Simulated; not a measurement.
Run report: GaAs, geometry relaxation (part 2 of 2)

Continued. System: GaAs (I4/mmm, 2 atoms in the cell). Method: DFT PBE, scalar-relativistic, plane waves, PAW, no spin polarisation; cutoff 420 eV, 20×20×20 k-mesh, Gaussian smearing of 0.1 eV. The structure was made by a generator, so it may or may not be a known phase.

Geometry of the input (Å; fractional positions):
```
-1.8808  1.8808  3.0259
1.8808  -1.8808  3.0259
1.8808  1.8808  -3.0259
Ga 0.0000  0.0000  0.0000
As 0.5000  0.5000  0.0000
```

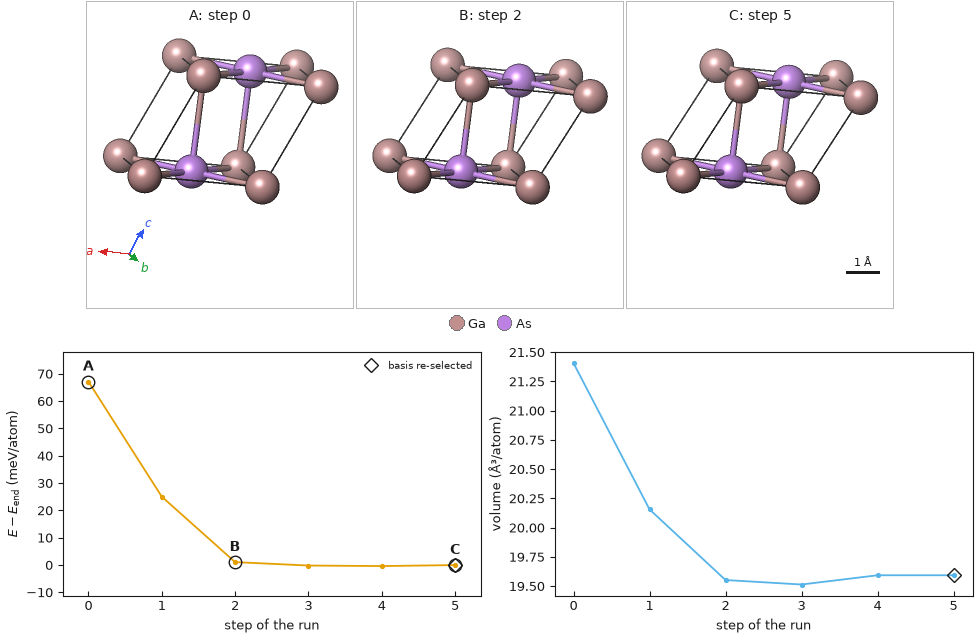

Figure 1. Frames of the relaxation (ball-and-stick view of the reduced cell, seen at an oblique angle) above the curves, on which the letters mark them (the first geometry is step 0 here and step 1 in the log).

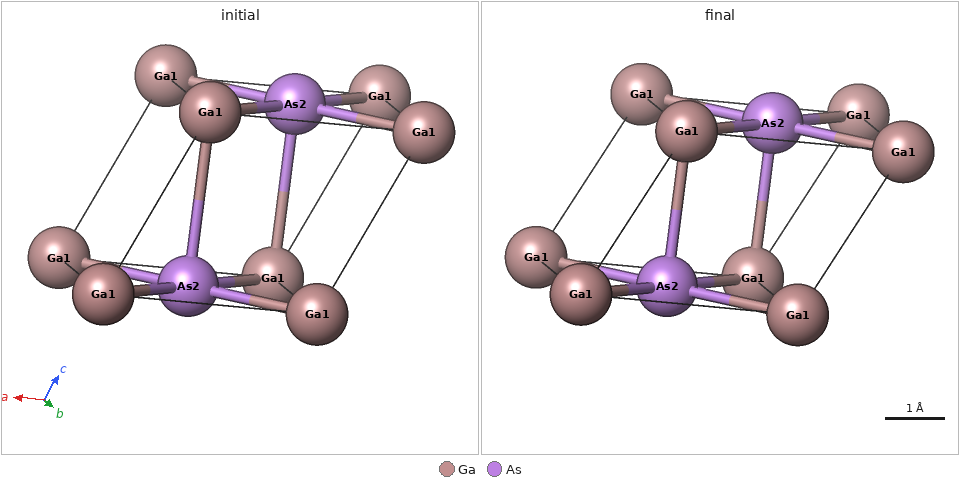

Figure 2. Before (left) and after (right) the relaxation, at one scale (ball-and-stick view of the reduced cell, seen at an oblique angle). The energy falls by 67.5 meV per atom in 4 geometry steps. All forces vanish by symmetry, so only the cell relaxes. Pressure: −3.41 GPa at the start and −0.04 GPa at the end. The atoms keep their places relative to the cell (all moves are under 0.005 Å). The volume changes by −8.5 %, with a = b 3.762 → 3.813 Å (+1.4 %), c 4.029 → 3.812 Å (−5.4 %), α 117.8° → 120.0°, β 117.8° → 120.0°. Among the contacts that change: Ga1–As2 3.026 → 2.695 Å. The space group (tolerance 0.01 Å) goes from I4/mmm (No. 139) to Fm-3m (No. 225). A last SCF at the same geometry on a re-selected plane-wave basis shifts the energy by +0.4 meV per atom. (Atoms are counted from 1 in the order of the input.)

```
basis re-selected at this cell: Δ(F+E_penalty+E_count) = +7.226e-4 eV, ΔP = -0.004 GPa vs the last step (what re-selecting the basis moved, of the pressure what is left beyond the Pulay correction that the steps carried, after the strain that the cell walked since its last selection, with what the two solves' SCF thresholds leave and, on support functions, any second-order correction that the steps lacked; it is no measure of the basis error at this ecutwfc). This SCF's stress stands 4.64e-2 GPa from its target on what of the cell is left free (relax.cell.stress_tol is 5.00e-2 GPa) and its largest allowed force component is 7.89e-31 eV/Å (relax.f_tol is 1.00e-2 eV/Å): within both
SCF converged after 8 iterations
Free energy (F): -8639.212820 eV
Harris-Foulkes:  -8639.212820 eV  (|F-HF|=1.82e-12)
Internal energy: -8639.207462 eV  (E = F + TS)
E sigma→0 (E₀):  -8639.210141 eV
Entropy (-TS):   -0.005358 eV (-2.679 meV/atom)
Fermi energy:    10.123120 eV
--- Per-component energies (eV) ---
  E_band       = -259.020502
  E_kinetic    = 217.695625
  E_local      = -3403.401891  (includes V_loc(G=0)·N_el)
  E_nonlocal   = -246.524417
  E_hartree    = 1743.988992
  E_xc         = -148.103396
  E_vxc        = -136.927879  (∫ρ·V_xc dr)
  E_paw        = -3823.159399  (= ΣΔE_a)
  E_vpaw       = -177.839784  (= ΣTr[D̂ρ^β])
  E_aug_tail   = -0.000139  (compensation charges beyond the density's cutoff)
  E_ewald      = -2979.702836
  E_smearing   = -0.005358  (= −TS)
  E_closure    = 0.000000  (closes the sum)
  Σ components = -8639.212820   (vs F -8639.212820, Δ=0.00e0)
--- Forces (eV/Å), atoms counted from 1 ---
  atom   1  Ga     0.00000000    -0.00000000    -0.00000000
  atom   2  As     0.00000000     0.00000000     0.00000000
  max |Σ_I F_I| component: 1.48e-31 eV/Å
--- Stress (GPa, compression-positive) ---
       -0.046421      -0.000000       0.000000
       -0.000000      -0.046421      -0.000000
        0.000000      -0.000000      -0.018702
  P = ⅓ Tr σ = -0.0372 GPa (-0.372 kbar)
--- Band table (eV; the first three rows and the last of 641) ---
  k-point 0: bands = ["-25.2380", "-25.2380", "-25.2316", "-25.2316", "-25.2316", "-4.6243", "-4.6243", "-4.6066", "-4.6066", "-4.6065", "-2.9537", "9.9933", "10.1657", "10.1697", "10.1697", "17.4609", "17.4609", "17.4636"]
  k-point 1: bands = ["-25.2380", "-25.2380", "-25.2317", "-25.2315", "-25.2315", "-4.6264", "-4.6239", "-4.6071", "-4.6056", "-4.6056", "-2.9094", "9.1394", "10.0702", "10.0742", "11.1104", "16.8783", "17.1852", "17.3935"]
  k-point 2: bands = ["-25.2381", "-25.2379", "-25.2317", "-25.2313", "-25.2313", "-4.6334", "-4.6226", "-4.6086", "-4.6029", "-4.6029", "-2.7757", "8.3018", "9.8111", "9.8151", "12.1697", "15.4201", "16.6108", "17.4306"]
  k-point 640: bands = ["-25.2395", "-25.2366", "-25.2326", "-25.2285", "-25.2285", "-4.7924", "-4.6282", "-4.6061", "-4.5631", "-4.5631", "0.1529", "4.6814", "6.5089", "7.6153", "7.6153", "13.7634", "20.1227", "20.1227"]
--- Relaxed structure (5 steps of the walk, 5 accepted, 1 SCFs on fresh bases) ---
  F+E_penalty+E_count = -8639.21282004 eV   max|allowed force component| = 7.889e-31 eV/Å   (the final SCF, on the basis selected at the relaxed cell)
  cell:  # Å, volume = 39.1866 Å³
    - [-1.9064872609160508, 1.9064872609160508, 2.6953140468883174]
    - [1.9064872609160508, -1.9064872609160508, 2.6953140468883174]
    - [1.9064872609160508, 1.9064872609160508, -2.6953140468883174]
  atoms:
    - { symbol: Ga, position: [3.6797195012428207e-35, 4.119723478637042e-35, 4.400039773942488e-36] }
    - { symbol: As, position: [0.5, 0.5, -3.717412101244089e-36] }
```

Trajectory as extended XYZ (Å, eV, eV/Å), 6 frames, from step=1 to step=6
```
2
Lattice="-1.8808 1.8808 3.0259 1.8808 -1.8808 3.0259 1.8808 1.8808 -3.0259" Properties=species:S:1:pos:R:3:forces:R:3 step=1 energy=-8639.07851 pressure_GPa=-3.41
Ga    0.0000    0.0000    0.0000    0.0000   0.0000   0.0000
As    0.0000    0.0000    3.0259    0.0000   0.0000   0.0000
2
Lattice="-1.8712 1.8712 2.8783 1.8712 -1.8712 2.8783 1.8712 1.8712 -2.8783" Properties=species:S:1:pos:R:3:forces:R:3 step=2 energy=-8639.16273 pressure_GPa=-1.05
Ga    0.0000    0.0000    0.0000    0.0000   0.0000   0.0000
As    0.0000    0.0000    2.8783    0.0000   0.0000   0.0000
2
Lattice="-1.8921 1.8921 2.7308 1.8921 -1.8921 2.7308 1.8921 1.8921 -2.7308" Properties=species:S:1:pos:R:3:forces:R:3 step=3 energy=-8639.21064 pressure_GPa=0.17
Ga    0.0000    0.0000    0.0000    0.0000   0.0000   0.0000
As    0.0000    0.0000    2.7308    0.0000   0.0000   0.0000
2
Lattice="-1.9078 1.9078 2.6808 1.9078 -1.9078 2.6808 1.9078 1.9078 -2.6808" Properties=species:S:1:pos:R:3:forces:R:3 step=4 energy=-8639.21316 pressure_GPa=0.26
Ga    0.0000    0.0000    0.0000    0.0000   0.0000   0.0000
As    0.0000    0.0000    2.6808    0.0000   0.0000   0.0000
2
Lattice="-1.9065 1.9065 2.6953 1.9065 -1.9065 2.6953 1.9065 1.9065 -2.6953" Properties=species:S:1:pos:R:3:forces:R:3 step=5 energy=-8639.21354 pressure_GPa=-0.03
Ga    0.0000    0.0000    0.0000    0.0000   0.0000   0.0000
As    0.0000    0.0000    2.6953    0.0000   0.0000   0.0000
2
Lattice="-1.9065 1.9065 2.6953 1.9065 -1.9065 2.6953 1.9065 1.9065 -2.6953" Properties=species:S:1:pos:R:3:forces:R:3 step=6 energy=-8639.21282 pressure_GPa=-0.04
Ga    0.0000    0.0000    0.0000    0.0000   0.0000   0.0000
As    0.0000    0.0000    2.6953    0.0000   0.0000   0.0000
```

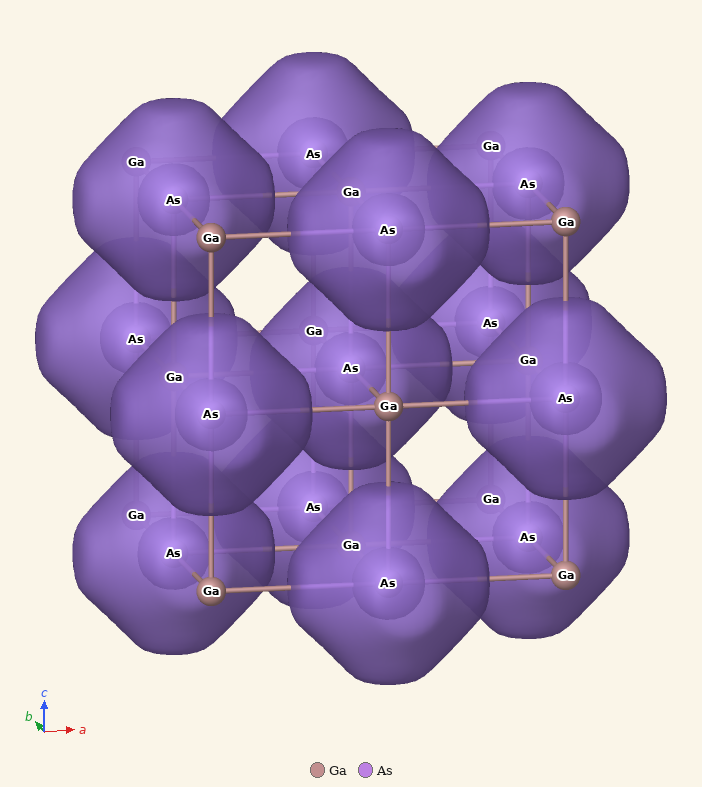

Figure 3. Isosurface of the electron localisation function at 0.45 (purple), seen slightly off an axis. Core shells and regions of very low density are left out. Sticks mark near contacts. The outline is the cell set on symmetry axes. Along the contacts the grid gives the following. Ga–As (2.70 Å): the ELF is about 0.60 at the midpoint. The plotted fields are those of the smooth pseudo-waves, so they aren't physical inside the PAW spheres.

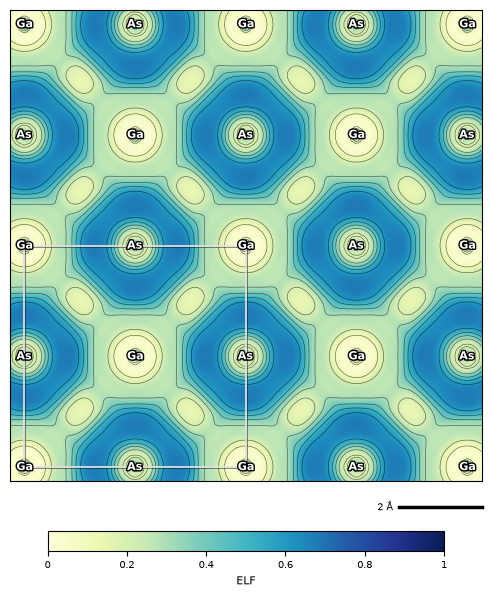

Figure 4. ELF on the (001) plane of the conventional cell. Atoms in the plane: Ga and As. Ga–As (2.70 Å): the ELF is about 0.60 at the midpoint. The strong features right at Ga lie inside the PAW spheres (semicore, d or f shells) and say nothing about bonding.

Results in brief

| quantity | value |
| --- | --- |
| outcome | converged |
| space group (tolerance 0.01 Å) | I4/mmm (139) → Fm-3m (225) |
| electrons treated | 28 |
| free energy | −8639.2128 eV |
| Fermi energy | 10.123 eV |
| gap on the k-point mesh | none (metallic) |
| pressure | −0.04 GPa |
| final volume | 39.19 Å³ |
| largest force (length of the vector) at the end | under 0.001 eV/Å |
| final cell | a = 3.812 Å, b = 3.812 Å, c = 3.812 Å, α = 119.99°, β = 119.99°, γ = 90.02° |
| hardware | 1 thread of AMD EPYC (Zen 3), 64 GiB of memory available, shared host |
| wall time | 3 min |
| peak memory | 0.78 GiB |
